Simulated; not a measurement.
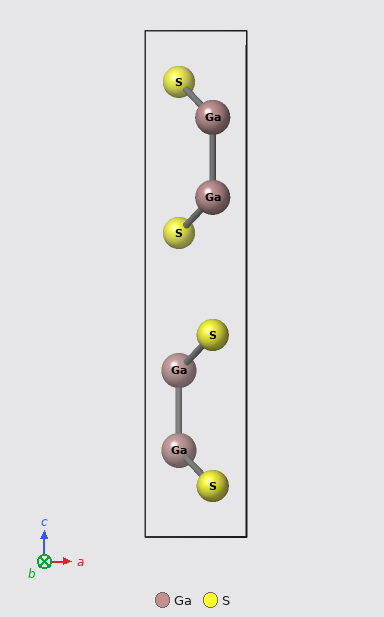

Figure: ball-and-stick view along the b axis. The edges of the conventional unit cell are marked.

Lattice: a = 3.59 Å, b = 3.59 Å, c = 15.50 Å, α = 90.00°, β = 90.00°, γ = 120.00°.

> Find the formula by counting the atoms in the cell.

GaS. The cell holds 4 Ga, 4 S, counting shared atoms by their share.

> Is the bonded network molecular, chain-like, layered or three-dimensional?

The contacts within bonding distance build GaS layers parallel to (001).

The structure was taken from a structure as deposited in the Crystallography Open Database. Earlier steps of the study may have refined or changed the cell and positions. The program was used for an electronic-structure calculation on it.

Cost: the run behind this (8 atoms in its input) needed 62 s (wall time) on one thread of Intel Xeon at 2.5 GHz (Skylake/Cascade Lake), with a peak memory of 0.56 GiB. The host was shared, so the time is rough. The program was a development build.
